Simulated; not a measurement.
System: AlGaN₂, space group P3m1 (No. 156) (cell built by us, not taken from a database).

Starting cell:
```xyz
4
Lattice="3.1722 0.0000 0.0000 -1.5861 2.7472 0.0000 0.0000 0.0000 5.1429" Properties=species:S:1:pos:R:3 pbc="T T T"
Al    0.0000    1.8315    2.2638
Ga    1.5861    0.9157    4.8248
N     1.5861    0.9157    2.8418
N     0.0000    1.8315    0.3552
```

Computed with an electronic-structure code: harmonic phonon frequencies at the irreducible points of a q mesh with atoms at rest in the given cell, q in fractions of the reciprocal cell vectors, no long-range term at q = 0, imaginary frequencies are negative, the first points where there are many; plane waves with PAW datasets. Level: PBE, no spin polarisation.

wave cutoff 420 eV; k mesh 12×12×6; occupations fixed; pressure 0 GPa; phonon method linear response; q mesh 3×3×1.

What does the calculation give for the phonon frequencies at several wave vectors (in fractions of the reciprocal vectors of the given cell)?

No frequency is imaginary, so the structure is stable to these displacements at the wave vectors computed. The highest mode among the wave vectors computed lies at 735.7 cm⁻¹, at (0 0.33 0) (at the zone centre itself the field of polar modes is left out).

```csv
at,frequency (cm⁻¹)
(0 0 0),0.0
(0 0 0),0.0
(0 0 0),0.0
(0 0 0),182.0
(0 0 0),182.0
(0 0 0),404.8
(0 0 0),546.0
(0 0 0),546.0
(0 0 0),575.4
(0 0 0),616.6
(0 0 0),616.6
(0 0 0),683.9
(0 0.33 0),137.7
(0 0.33 0),165.6
(0 0.33 0),257.0
(0 0.33 0),263.8
(0 0.33 0),362.6
(0 0.33 0),419.4
(0 0.33 0),570.1
(0 0.33 0),572.6
(0 0.33 0),617.3
(0 0.33 0),635.3
(0 0.33 0),668.3
(0 0.33 0),735.7
(0.33 0.33 0),204.5
(0.33 0.33 0),226.7
(0.33 0.33 0),268.4
(0.33 0.33 0),351.6
(0.33 0.33 0),393.6
(0.33 0.33 0),440.5
(0.33 0.33 0),581.4
(0.33 0.33 0),614.8
(0.33 0.33 0),640.5
(0.33 0.33 0),641.2
(0.33 0.33 0),652.8
(0.33 0.33 0),678.0
```

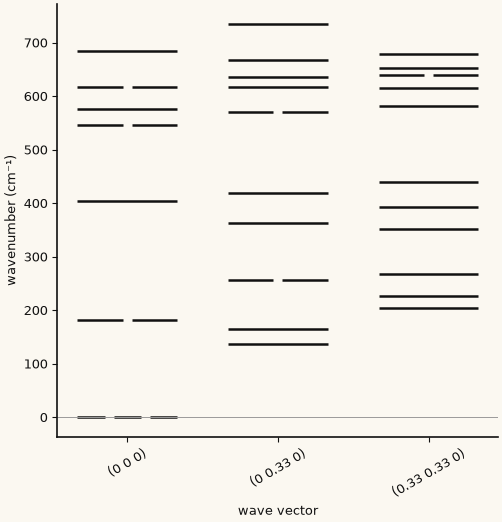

Imaginary frequencies are drawn as negative.

Note: response not fully shown to be converged on the k mesh.

The PBE phonon run behind this needed 7.2 min of wall time on one thread of Intel Xeon 6975P-C (Granite Rapids), with a peak memory of 1.5 GiB. Launch command: `dft run input.yaml --threads 1 --pin off --max-ram 2560MiB --backend cpu --events-out ev --progress --plain --runs-dir out`. The host was shared, and the program was a development build.
